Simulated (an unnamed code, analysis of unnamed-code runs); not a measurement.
# Sn_As under the (101) surface of Li3As: energy against depth, part 2 of 3

How does the energy of Sn_As change with depth under the (101) face of Li3As? Model: a cell of 48 host atoms with 1 As taken out and 1 Sn put in, a symmetric slab with vacuum.

unnamed code; plane-wave PAW DFT, PBEsol; a slab with vacuum, neutral defects.

So far. Step 2 (The clean slab): On a dense mesh the slab's energy differs by 40 meV an atom, so the supercells take one more k-point along each vector. Step 3 (Does the supercell reconstruct?): Atoms end at most 0.14 Å from the small cell's positions, with the small cell's period kept: the change of k-points moves them, and the defects are built on these positions.

### Step 4. The defect, layer by layer

Level of this step: plane-wave PAW DFT, PBEsol, periodic cell with vacuum; relaxation of a neutral defect in a slab (unnamed code).

Each layer's defect is relaxed from random displacements. Layer 1 is shown in full.

File layer1_M1.relax/input.yaml:

```yaml
crystal:
  lattice:
    - [8.682942, 0.0, 0.0]
    - [2.170736, 8.609921, 0.0]
    - [0.0, 0.0, 23.0]
  atoms:
    - { symbol: Li, position: [0.16333873, 0.34640646, 0.41133136] }
    - { symbol: Li, position: [0.1008868, 0.59668805, 0.32738382] }
    - { symbol: Li, position: [0.24351493, 1.02587024, 0.33658825] }
    - { symbol: Li, position: [0.4246929, 0.30122898, 0.24604461] }
    - { symbol: Li, position: [0.42074263, 0.31698157, 0.35407911] }
    - { symbol: Li, position: [0.32576865, 0.69645311, 0.39733604] }
    - { symbol: Li, position: [0.35403367, 0.58368203, 0.54906495] }
    - { symbol: Li, position: [0.26404014, 0.94342147, 0.45049081] }
    - { symbol: Li, position: [0.46216192, 0.15051919, 0.47111117] }
    - { symbol: Li, position: [0.09249793, 0.62964508, 0.46723827] }
    - { symbol: Li, position: [0.15600743, 0.37630623, 0.5284706] }
    - { symbol: Li, position: [0.02564532, 0.8974224, 0.53237388] }
    - { symbol: Li, position: [0.01738723, 0.93025224, 0.67211651] }
    - { symbol: Li, position: [0.45492953, 0.18006611, 0.58830311] }
    - { symbol: Li, position: [0.19750039, 0.20991752, 0.64551541] }
    - { symbol: Li, position: [0.29242868, 0.83057978, 0.60232327] }
    - { symbol: Li, position: [0.37490127, 0.5008344, 0.66295959] }
    - { symbol: Li, position: [0.19364284, 0.22523846, 0.75357402] }
    - { symbol: As, position: [0.17191949, 0.3121322, 0.29890973] }
    - { symbol: As, position: [0.03289233, 0.86835385, 0.39527071] }
    - { symbol: As, position: [0.38867131, 0.44516383, 0.45641809] }
    - { symbol: As, position: [0.22947954, 0.08175191, 0.54315339] }
    - { symbol: As, position: [0.08531285, 0.65857947, 0.6042721] }
    - { symbol: Sn, position: [0.44637148, 0.21446853, 0.70071502] }
    - { symbol: Li, position: [0.66356958, 0.3454148, 0.41149414] }
    - { symbol: Li, position: [0.60108414, 0.59606424, 0.32761983] }
    - { symbol: Li, position: [0.74356117, 1.0255586, 0.3366506] }
    - { symbol: Li, position: [0.92467911, 0.30094802, 0.24605762] }
    - { symbol: Li, position: [0.9206622, 0.31706028, 0.35408248] }
    - { symbol: Li, position: [0.8260142, 0.69644936, 0.39730304] }
    - { symbol: Li, position: [0.8541173, 0.58343233, 0.54908544] }
    - { symbol: Li, position: [0.76414916, 0.94332523, 0.45051373] }
    - { symbol: Li, position: [0.96236132, 0.15056184, 0.47111661] }
    - { symbol: Li, position: [0.59264647, 0.62929246, 0.46710707] }
    - { symbol: Li, position: [0.65566003, 0.37645463, 0.52861417] }
    - { symbol: Li, position: [0.52565862, 0.89703137, 0.53221899] }
    - { symbol: Li, position: [0.51768016, 0.92976317, 0.67235261] }
    - { symbol: Li, position: [0.9547281, 0.1809024, 0.588197] }
    - { symbol: Li, position: [0.69763963, 0.20938582, 0.64553249] }
    - { symbol: Li, position: [0.79228955, 0.83050087, 0.60220272] }
    - { symbol: Li, position: [0.87447671, 0.50112351, 0.66299409] }
    - { symbol: Li, position: [0.6936346, 0.2255348, 0.75356609] }
    - { symbol: As, position: [0.67202495, 0.31168539, 0.29894007] }
    - { symbol: As, position: [0.532887, 0.86828273, 0.39534103] }
    - { symbol: As, position: [0.88860591, 0.44513921, 0.45641306] }
    - { symbol: As, position: [0.72950087, 0.08182806, 0.54311724] }
    - { symbol: As, position: [0.58534442, 0.65850396, 0.60436577] }
    - { symbol: As, position: [0.94626506, 0.214824, 0.7006724] }
basis:
  ecutwfc: 420
  xc_grid: 2
hamiltonian:
  xc: pbesol
kpoints:
  mp_grid: { grid: [2, 3, 1] }
magnetization:
  spin_polarized: true
  initial_magnetization: 1
  spin_locking: { lock_magnetization: hard }
scf:
  occupations: { method: fermi_dirac, width: 0.01 }
  max_iter: 80
output:
  forces: true
relax:
  f_tol: 0.03
  max_steps: 90
  random_displacement: { amplitude: 0.05, seed: 8061 }
```

Started as:

```bash
dft run input.yaml --threads 4 --pin off --max-ram 18841MiB --backend cpu --events-out ev --progress --plain --runs-dir out
```

Numbers of over 12 decimals in the logs are rounded to 6 here.

What it wrote:

```text
[...]
Crystal: 48 atoms, lattice volume = 1719.467 Å³
Basis set: ecut = 420 eV, 33591 PW (Γ), exchange–correlation on 120×120×320 points (8 copies of the dense FFT grid, shifted against one another)
Bands: 192, of which v1, the nominal top of the filled ones, is band 144 counted from 1 (143 counted from 0)
Symmetry: 1 space group operations
k-points: 4 of 6 (time reversal used)
[...]
Starting moments: Σ|m| = 1 μB on 48 of 48 sites
[...]
SCF iter   1: F=—  HF=-66237.716739 eV  |F-HF|=—  |Δ(HF+E_count)|=         —  Δρ=1.14e-2 (↑1.14e-2 ↓1.06e-2)  dr2=4.38e1  dr2_m=6.91e-2  M=1.000 μB ∫|m|=1.007 μB  β_m=0.30  ethr=3.10e-3  ⟨swp⟩=8.0  Hψ=7069  notcnv=0  defer=270
[...]
spin=Collinear: LDOS preconditioning applied to the charge; magnetization (m = ρ↑ − ρ↓) channel mixes plain (no charge-response kernel on spin).
SCF iter   2: F=—  HF=-66228.065733 eV  |F-HF|=—  |Δ(HF+E_count)|=    9.65e0  Δρ=7.14e-3 (↑7.14e-3 ↓6.34e-3)  dr2=1.50e1  dr2_m=3.26e-2  M=1.000 μB ∫|m|=1.011 μB  β_m=0.44  ethr=3.10e-3  ⟨swp⟩=2.8  Hψ=2165  notcnv=0  defer=328
[...]
SCF iter  21: F=-66223.842031 eV  HF=-66223.842032 eV  |F-HF|=1.25e-6  |Δ(HF+E_count)|=   1.96e-6  Δρ=9.13e-6 (↑8.35e-6 ↓9.13e-6)  dr2=1.05e-5  dr2_m=4.32e-8  M=1.000 μB ∫|m|=1.052 μB  ethr=5.28e-9  ⟨swp⟩=3.0  Hψ=3570  notcnv=0
SCF 1 converged in 21 iterations: F = -66223.842031 eV  dr2 = 1.05e-5
[...]
relax step   1: F+E_penalty+E_count = -66223.84203123 eV  Δ(F+E_penalty+E_count) = +0.000e0 eV  max|allowed force component| = 8.581e-1 eV/Å  Δτ_max = 0.0000 Å  (21 SCF iters, dr2 threshold 2.25e-5 eV, accepted)
[... from here on, the SCF cycles and remarks between the steps are left out, and one step in 2 is shown ...]
relax step   2: F+E_penalty+E_count = -66224.47375558 eV  Δ(F+E_penalty+E_count) = -6.317e-1 eV  max|allowed force component| = 2.124e-1 eV/Å  Δτ_max = 0.1969 Å  (15 SCF iters, dr2 threshold 4.60e-5 eV, accepted)
relax step   4: F+E_penalty+E_count = -66224.60718484 eV  Δ(F+E_penalty+E_count) = -3.076e-2 eV  max|allowed force component| = 5.724e-2 eV/Å  Δτ_max = 0.2000 Å  (9 SCF iters, accepted)
relax step   6: F+E_penalty+E_count = -66224.64983018 eV  Δ(F+E_penalty+E_count) = -2.017e-2 eV  max|allowed force component| = 7.961e-2 eV/Å  Δτ_max = 0.1950 Å  (9 SCF iters, dr2 threshold 1.36e-6 eV, accepted)
relax step   8: F+E_penalty+E_count = -66224.68395311 eV  Δ(F+E_penalty+E_count) = -1.727e-2 eV  max|allowed force component| = 5.583e-2 eV/Å  Δτ_max = 0.2000 Å  (20 SCF iters, dr2 threshold 2.13e-6 eV, accepted)
relax step  10: F+E_penalty+E_count = -66224.69762807 eV  Δ(F+E_penalty+E_count) = -6.981e-3 eV  max|allowed force component| = 6.441e-2 eV/Å  Δτ_max = 0.1747 Å  (12 SCF iters, accepted)
relax step  12: F+E_penalty+E_count = -66224.71300051 eV  Δ(F+E_penalty+E_count) = -1.000e-2 eV  max|allowed force component| = 4.024e-2 eV/Å  Δτ_max = 0.0978 Å  (7 SCF iters, dr2 threshold 7.88e-6 eV, accepted)
relax step  14: F+E_penalty+E_count = -66224.75749665 eV  Δ(F+E_penalty+E_count) = -2.486e-2 eV  max|allowed force component| = 7.502e-2 eV/Å  Δτ_max = 0.1932 Å  (10 SCF iters, dr2 threshold 1.56e-6 eV, accepted)
relax step  16: F+E_penalty+E_count = -66224.78201597 eV  Δ(F+E_penalty+E_count) = -7.938e-3 eV  max|allowed force component| = 3.204e-2 eV/Å  Δτ_max = 0.0924 Å  (8 SCF iters, dr2 threshold 1.61e-6 eV, accepted)
relax step  17: F+E_penalty+E_count = -66224.78622360 eV  Δ(F+E_penalty+E_count) = -4.208e-3 eV  max|allowed force component| = 1.593e-2 eV/Å  Δτ_max = 0.0501 Å  (9 SCF iters, accepted)
SCF converged after 9 iterations
Stability checked in part: among states of this total moment the steps that led to this state did not find it unstable. No probe was made; neither looks for a lower state of another moment (fixed_total_moment; see scf.lower_state_search)
Magnetization: 1.0000 μB (144.0000 up, 143.0000 down)
Absolute magnetization: 1.0940 μB (∫|ρ↑−ρ↓|, with the PAW one-centre terms)
[...]
Per-site moments (μB) at R_I (Å): [(0.000708526, 1.056036), (0.0010246, 1.041591), (0.000338581, 1.073406), [... 45 left out ...]
Free energy (F): -66224.786224 eV
[...]
Internal energy: -66224.786224 eV  (E = F + TS)
E sigma→0 (E₀):  -66224.786224 eV
Fermi energy:    0.487609 (↑ 0.747534, ↓ 0.487531) eV
[...]
--- Forces (eV/Å), atoms counted from 1 ---
  atom   1  Li    -0.00015950     0.00064192    -0.00091608
  atom   2  Li     0.00015373     0.00120183     0.00236700
  [... 11 atoms left out ...]
  atom  14  Li    -0.00281417    -0.00117457     0.00347555
  atom  15  Li    -0.00055032     0.00537075     0.00492873
  [... 1 atom left out ...]
  atom  17  Li    -0.00652955     0.00208937    -0.00828319
  atom  18  Li    -0.00286395    -0.00230264    -0.00283734
  [... 3 atoms left out ...]
  atom  22  As     0.00072106     0.00108034     0.01347481
  [... 1 atom left out ...]
  atom  24  Sn     0.00213697     0.00171013    -0.00125436
  [... 12 atoms left out ...]
  atom  37  Li     0.00695573     0.00611980     0.00150550
  [... 1 atom left out ...]
  atom  39  Li     0.00189676    -0.01036984    -0.00584529
  [... 2 atoms left out ...]
  atom  42  Li     0.00130182    -0.01178285    -0.00677870
  [... 5 atoms left out ...]
  atom  48  As    -0.00245732     0.01593002    -0.00213688
  max |Σ_I F_I| component: 4.63e-5 eV/Å
--- Relaxed structure (17 steps of the walk, 17 accepted, 0 SCFs on fresh bases) ---
  F+E_penalty+E_count = -66224.78622360 eV   max|allowed force component| = 1.593e-2 eV/Å
  atoms:
    - { symbol: Li, position: [0.161297, 0.348036, 0.413869] }
    - { symbol: Li, position: [0.097073, 0.604266, 0.325000] }
    [... 11 atoms left out ...]
    - { symbol: Li, position: [0.453672, 0.194026, 0.577549] }
    - { symbol: Li, position: [0.200700, 0.206004, 0.642195] }
    [... 1 atom left out ...]
    - { symbol: Li, position: [0.346205, 0.520480, 0.654009] }
    - { symbol: Li, position: [0.197271, 0.123527, 0.749565] }
    [... 3 atoms left out ...]
    - { symbol: As, position: [0.226787, 0.089938, 0.539087] }
    [... 1 atom left out ...]
    - { symbol: Sn, position: [0.491849, 0.081096, 0.693999] }
    [... 12 atoms left out ...]
    - { symbol: Li, position: [0.561344, 0.766759, 0.704021] }
    [... 1 atom left out ...]
    - { symbol: Li, position: [0.682056, 0.282699, 0.646613] }
    [... 2 atoms left out ...]
    - { symbol: Li, position: [0.757034, 0.124788, 0.747916] }
    [... 5 atoms left out ...]
    - { symbol: As, position: [0.950734, 0.231025, 0.697098] }
```

Wall time 23 min (4 threads of Arm Neoverse V2, shared host); peak memory 6.1 GiB.

Relaxation path:

```
step  energy less that of the first step (eV)  largest force component (eV/Å)
   1                                   0.0000                          0.8581
   2                                  -0.6317                          0.2124
   3                                  -0.7344                          0.1067
   4                                  -0.7652                          0.0572
   5                                  -0.7876                          0.0688
   6                                  -0.8078                          0.0796
   7                                  -0.8247                          0.0606
   8                                  -0.8419                          0.0558
   9                                  -0.8486                          0.0394
  10                                  -0.8556                          0.0644
  11                                  -0.8610                          0.0888
  12                                  -0.8710                          0.0402
  13                                  -0.8906                          0.0871
  14                                  -0.9155                          0.0750
  15                                  -0.9320                          0.0549
  16                                  -0.9400                          0.0320
  17                                  -0.9442                          0.0159
```

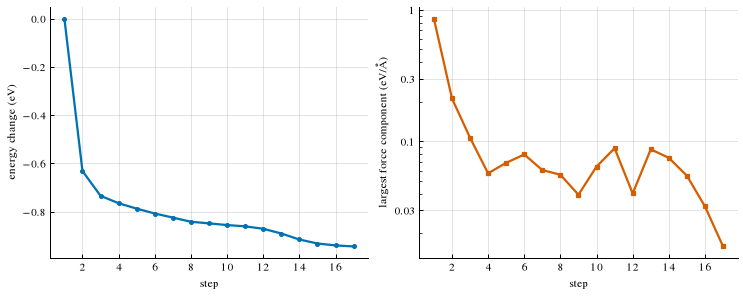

Energy and largest force along the relaxation.

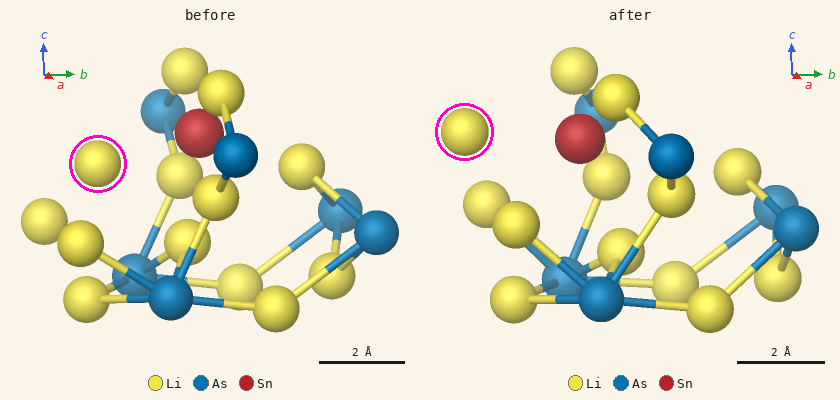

Before and after: the atoms that start within 5 Å of the centre. Li37, which moves most, is ringed if it is among them. Bonds to atoms that aren't drawn are left out.

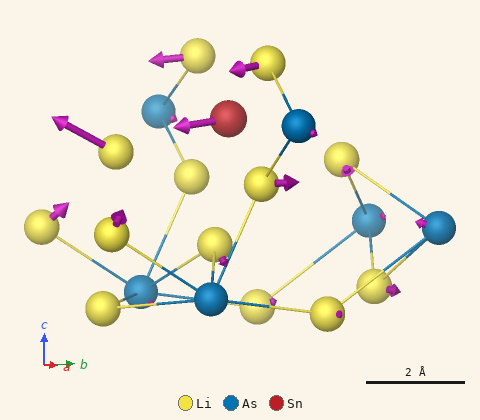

Displacements in the relaxation from the typed sites near the centre, scaled, the mean shift taken out; the longest in the cell stands for 1.58 Å. Bonds to atoms that aren't drawn are left out.

The atoms that moved most (Å, from the sites as typed, ahead of the random displacement, the mean shift of all atoms taken out):

```
atom      dx      dy      dz  length
Li37   0.025  -1.396   0.730   1.576
Sn24   0.105  -1.141  -0.152   1.156
Li42   0.331  -0.860  -0.128   0.930
Li18  -0.190  -0.868  -0.090   0.893
Li39   0.023   0.639   0.027   0.640
Li16   0.347   0.341   0.400   0.630
Li40  -0.320   0.293   0.372   0.571
 Li7  -0.024   0.367  -0.077   0.376
```

Neighbours of Sn24 at the end:

```
atom  distance (Å)
Li37         2.717
Li42         2.725
Li15         2.769
Li18         2.801
Li14         2.851
Li39         2.927
Li40         3.096
Li16         3.157
```

All relaxations:

```csv
layer,depth (Å),moment (μB),outcome,structures computed,largest displacement from the input (Å),time
1,1.22,1,converged,17,1.58,23 min
2,3.43,1,converged,8,0.65,8.5 min
3,4.84,1,converged,13,1.21,14 min
```

The relaxation ends 20 meV an atom lower than the displaced start, with a largest force component of 0.016 eV/Å.

(Continued in part 3 of 3.)

[Logs are printed without paths, hosts, clocks, repeated set-up lines and the standing remarks that a program may print on its own settings, such as how far it seeks lower states.]

[Hosts, paths, dates, database ids (printed as entryN), source tags and the programs' standing remarks are cut or masked in the printed files.]

[Maps of the electrostatic potential energy from the unnamed code leave out the sawtooth potential of an applied field or a dipole correction, so their vacuum need not be flat.]
